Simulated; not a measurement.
Input

```
crystal:
  lattice:
    - [4.1419765279, 0.0, 0.0]
    - [0.0, 8.2899382677, 0.0]
    - [0.0, 0.0, 5.7804859315]
  atoms:
    - { symbol: Al, position: [0.0, 0.7423609213, 9.75494e-05] }
    - { symbol: Al, position: [0.0, 0.2576390787, 9.75494e-05] }
    - { symbol: Al, position: [0.5, 0.5, 0.5014500238] }
    - { symbol: In, position: [0.5, 0.0, 0.4996070327] }
    - { symbol: As, position: [0.5, 0.736963974, 0.7612188695] }
    - { symbol: As, position: [0.0, 0.0, 0.2180148921] }
    - { symbol: As, position: [0.5, 0.263036026, 0.7612188695] }
    - { symbol: As, position: [0.0, 0.5, 0.2582952136] }
basis:
  ecutwfc: 420
kpoints:
  mp_grid: { grid: [8, 4, 6] }
hamiltonian:
  xc: pbe
scf:
  occupations: { method: gaussian, width: 0.02 }
output:
  forces: true
  stress: true
  eigenvalues: true
  write_density: true
  write_potential: true
  elf: true
  volumetric_format: npy
relax:
  adjacent_minimum: "off"
  f_tol: 0.01
  max_steps: 80
  cell: { stress_tol: 0.05 }
```

Run with:

```sh
dft run input.yaml --threads 1 --pin off --max-ram 2560MiB --backend cpu --events-out ev --progress --plain --runs-dir out
```

Below, planes, directions and counts refer to the conventional cell (a = 4.12 Å, b = 8.25 Å, c = 5.84 Å, α = 90.00°, β = 90.00°, γ = 90.00°).

The fields are those of the run's last geometry, not of the input's.

Space group Pmm2; a structure generated by program, which may or may not match a known phase.

Computed with an electronic-structure code, DFT PBE, scalar-relativistic, plane waves, PAW.

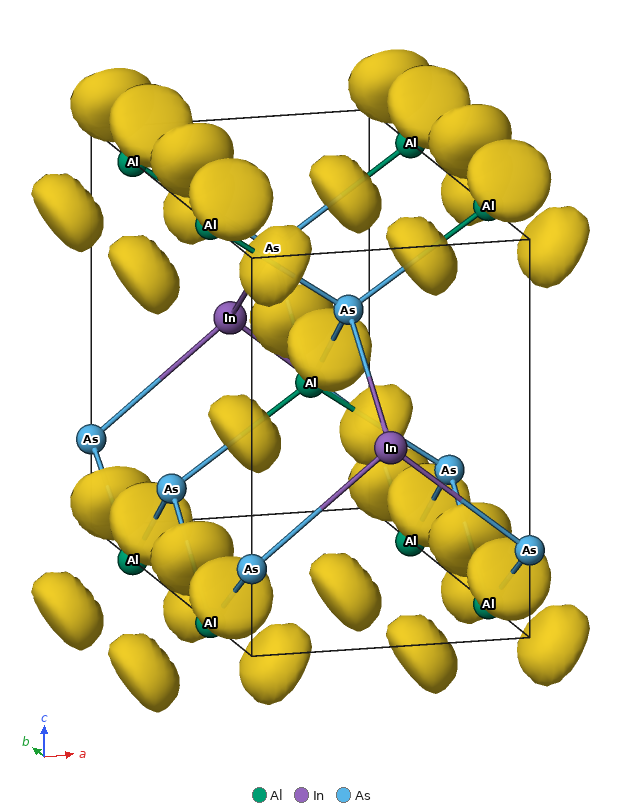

Al$_{3}$InAs$_{4}$. Isosurface of the ELF at 0.8 (yellow), seen at an oblique angle. Only the valence region is drawn (cores and ρ < 0.01 e/Å³ removed). Sticks mark near contacts.

In a PAW calculation such maps are meaningful between the atoms, not at the nuclei.

Q: Describe the localisation domains.

A: At this value the surface marks out twelve regions between bonded Al–As atoms (shared pairs), counted in one cell of 8 atoms. Any copies at cell faces, edges or corners count once.

Values along some short contacts:
Al–As (2.47 Å): the ELF peaks at about 0.95 between the atoms, as expected for a shared electron pair. In–As (2.64 Å): the ELF peaks at about 0.75 between the atoms.

Q: Does the calculation give a band gap?

A: It is gapped, with a Kohn–Sham gap of 1.0 eV at the computed k-points (the band edges may lie off the mesh, which would make the gap smaller).

The PBE cell relaxation behind this (8 atoms in its input) took 3.5 min on one thread of Intel Xeon Platinum 8259CL (Skylake/Cascade Lake), with a peak memory of 0.77 GiB. The host was shared, and the program was a development build.
